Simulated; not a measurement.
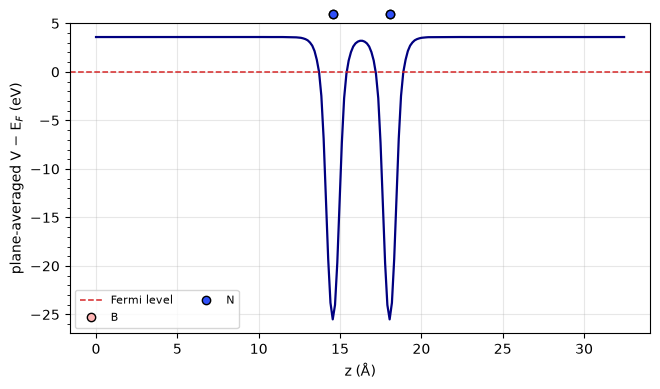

The picture shows: BN (slab). Plane average of the electrostatic potential (local pseudopotential plus Hartree) felt by an electron across the slab. Circles mark the heights of the atoms.

These are results of DFT PBE+D3(BJ), scalar-relativistic, plane waves, PAW, not measurements.

Core electrons are frozen (PAW), and the valence fields are smoothed inside the atomic spheres.

### How far above the Fermi level of the calculation is the vacuum level?

3.6 eV. The slab has a gap, so where the Fermi level lies in it, or at its edge, is a convention, and this isn't a work function in the metallic sense.

### How thick is the slab, and how wide the vacuum?

The outermost nuclei are 3.5 Å apart, in 2 atomic planes; the rest of the cell's height, 29.1 Å, is vacuum.

Timing: the PBE+D3(BJ) relaxation behind this (4 atoms in its input) took 2.7 min on one thread of Intel Xeon at 2.5 GHz (Skylake/Cascade Lake), with a peak memory of 0.45 GiB. The host was shared with other jobs. The program was a development build.
